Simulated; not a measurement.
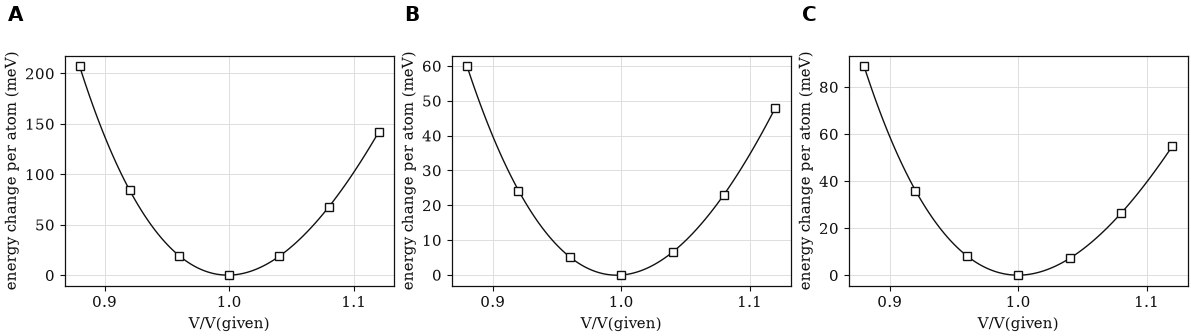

Each panel shows the energy change per atom against V/V(given) for one of these solids: Cu, P6/mmm (No. 191), 12.5 Å³/atom; Lu, Fm-3m (No. 225), 30.2 Å³/atom; Mo, P6_3/mmc (No. 194), 16.3 Å³/atom.

Calculation: plane-wave DFT, scalar-relativistic PAW made under PBE with cores redone for the functional, no dispersion; the given relaxed cell is scaled uniformly, energy at zero smearing counts from the unscaled cell, pressure at the given Fermi-Dirac smearing is positive in compression. Level: revPBE, no spin polarisation.

Which panel belongs to which solid?

Answer. A is Mo (energy change per atom from 0 meV to 207 meV, V0 16.27 Å³/atom, B0 232 GPa); B is Lu (energy change per atom from 0.00 meV to 59.86 meV, V0 30.08 Å³/atom, B0 39.3 GPa); C is Cu (energy change per atom from 0.00 meV to 88.73 meV, V0 12.5 Å³/atom, B0 122 GPa).

Time and hardware: 21 timed runs behind this (revPBE equation of state) needed 1.5 to 10 s of wall time each (median 2.2 s), on 2 threads (processor not recorded). The program was a development build.
